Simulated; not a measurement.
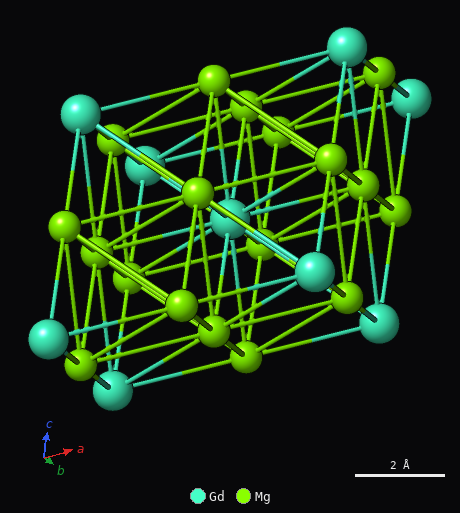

Reference structure: a crystal of GdMg$_{3}$ (built on the AuCu3 type). Style: ball-and-stick. Shown: the reduced cell, from a free direction. Lengths and directions refer to the drawn axes.

The calculation used DFT PBE, scalar-relativistic, plane waves, PAW. Settings: plane-wave cutoff 420 eV; k-point mesh 8 × 8 × 4; occupations gaussian; smearing width 0.05 eV; collinear spin.

Change: All lengths are scaled by −0.7 % (volume −2.0 %), the atoms keeping their fractional coordinates. No relaxation follows.

**What does the calculation give for the changed structure?**

Near-neighbour distances before and after: Mg–Mg 3.318 → 3.296 Å, Gd–Mg 3.318 → 3.296 Å. The space group stays Pm-3m (No. 221). Energy change: +1.2 meV per atom. Pressure: 0.0 GPa before, 0.8 GPa after. All forces vanish by symmetry. The absolute magnetisation per cell goes from 17.21 to 17.22 μB (net moment 0.00 and 0.00 μB). Both are metals.

Time and hardware: of two timed runs behind this (PBE single point; inputs of 8 atoms), the shorter took 16 s of wall time and the longer 17 s, on 2 threads of Arm Neoverse V2. The hosts were shared, and the program was a development build.
